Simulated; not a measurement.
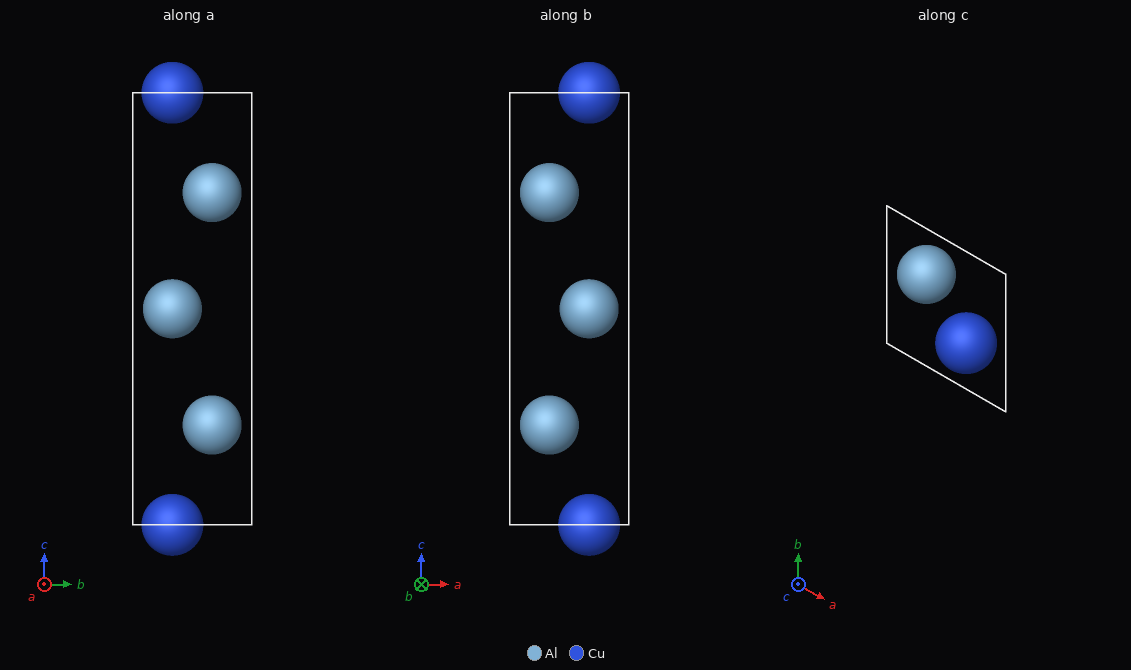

The image is a spheres-only drawing of a crystal, viewed along the a axis, along the b axis and along the c axis. The edges of the conventional unit cell are marked.

Lattice parameters: a = 2.8173 Å, b = 2.8173 Å, c = 8.8516 Å, α = 90.000°, β = 90.000°, γ = 120.000°.

### Set out the cell and atoms as a CIF with its space group and independent sites, with free fractional coordinates to two decimals.

```cif
data_structure
_symmetry_space_group_name_H-M 'P -6 m 2'
_symmetry_Int_Tables_number 187
_cell_length_a 2.8173
_cell_length_b 2.8173
_cell_length_c 8.8516
_cell_angle_alpha 90.000
_cell_angle_beta 90.000
_cell_angle_gamma 120.000
_cell_volume 60.84
loop_
_atom_site_label
_atom_site_type_symbol
_atom_site_symmetry_multiplicity
_atom_site_Wyckoff_symbol
_atom_site_fract_x
_atom_site_fract_y
_atom_site_fract_z
_atom_site_occupancy
Al1 Al 1 f 0.6667 0.3333 0.50 1
Al2 Al 2 h 0.3333 0.6667 0.23 1
Cu1 Cu 1 e 0.6667 0.3333 0.00 1
```

It goes back to a structure type filled with these elements by a generator (whether the compound takes this form wasn't checked). Earlier steps of the study may have refined or changed the cell and positions. It went into a calculation with the program.

Cost: the PBE single point behind this (4 atoms in its input) needed 82 s on one thread of Arm Neoverse V1, with a peak memory of 0.48 GiB. Launch command: `dft run input.yaml --threads 1 --pin off --max-ram 2560MiB --backend cpu --events-out ev --progress --plain --runs-dir out`. The host was shared with other jobs. The program was a development build.
